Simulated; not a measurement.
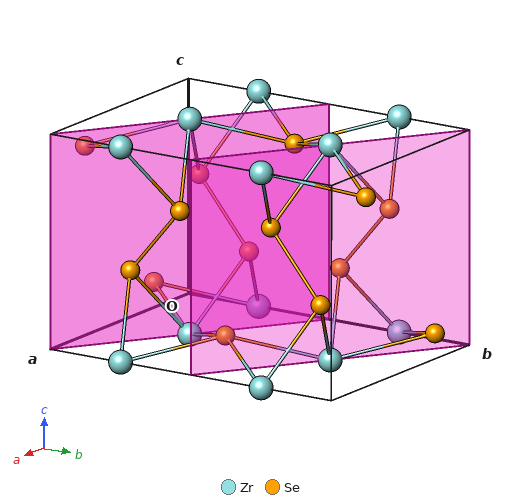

Every member of one family of equally spaced planes, hx + ky + lz = a whole number, that cuts the unit cell is shaded (one member passes through the origin O, touching the cell only at an edge or corner). Crystal: ZrSe3, coordinates from a relaxation with the program, DFT, PBEsol, plane waves, PAW. All values are computed from the atomic coordinates in the standard setting (tolerance 0.002 Å).

a = 6.557 Å, b = 8.989 Å, c = 5.929 Å, α = 90.00°, β = 90.03°, γ = 90.00°.

Question: Which (hkl) family is drawn?

Answer: (1 2 0); the opposite sign names the same planes. The member next to the origin meets the axes a at 1, b at 1/2, c never.

Question: What is the spacing?

Answer: d = 3.707 Å.

Question: Which atoms of the cell lie in these planes (within 0.03 Å)?

Answer: 2 of the 4 Zr.

Run time: the PBEsol relaxation behind this (8 atoms in its input) took 3.4 min of wall time on 2 threads of AMD EPYC 7R13 (Zen 3), with a peak memory of 0.92 GiB. The host was shared, and the program was a development build.
